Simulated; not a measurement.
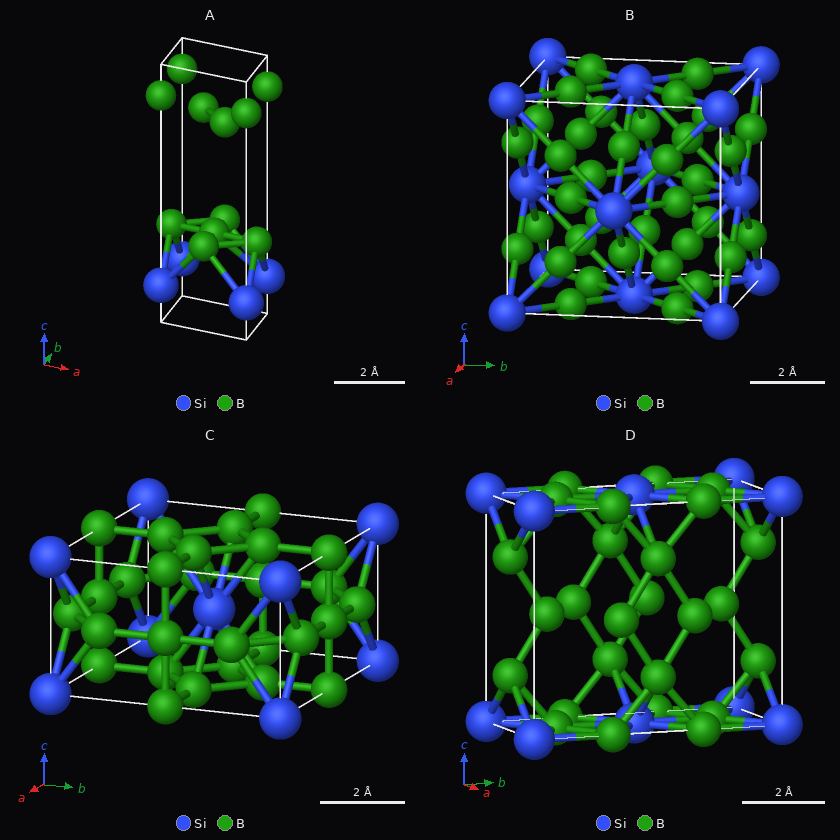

Four structures of SiB₆, each relaxed to rest (conventional cells in solid outline, small ones repeated, each panel with its own scale). Method: DFT PBE, scalar-relativistic, plane waves, PAW, without spin polarisation.

### Give the type and space group of each panel.

A: 7 atoms a cell on a primitive hexagonal lattice, P6mm; B: 28 atoms a cell on a face-centred cubic lattice, Fm-3m; C: 14 atoms a cell on a body-centred tetragonal lattice, I4/mmm; D: 14 atoms a cell on a base-centred orthorhombic lattice, Cmmm.

### Which of these is lowest in energy, and how far above it do the others lie?

C, then D (+13 meV/atom), A (+70 meV/atom) and B (+570 meV/atom), energies at zero smearing.

### Collect the results in a table.

| panel | structure | E − E(lowest) (meV/atom) | volume (Å³/atom) | gap (eV) |
| --- | --- | --- | --- | --- |
| C | I4/mmm | 0 | 8.7 | metal |
| D | Cmmm | 13 | 8.6 | metal |
| A | P6mm | 70 | 9.8 | metal |
| B | Fm-3m | 570 | 7.3 | metal |

Some of these may be structure types tried for this composition rather than known phases, and the most stable form need not be among them. Gaps are taken on the k-mesh, the band path or extra points of each run.

Wall time of the runs with 7 atoms in the input: PBE single point, 2.1 min; PBE cell relaxation (3 runs), 9.8 s to 3.6 min each. They ran on one thread of Arm Neoverse V1 or Arm Neoverse V2. The times give a sense of scale, and aren't a controlled comparison. The hosts were shared, so the times are rough. The program was a development build.
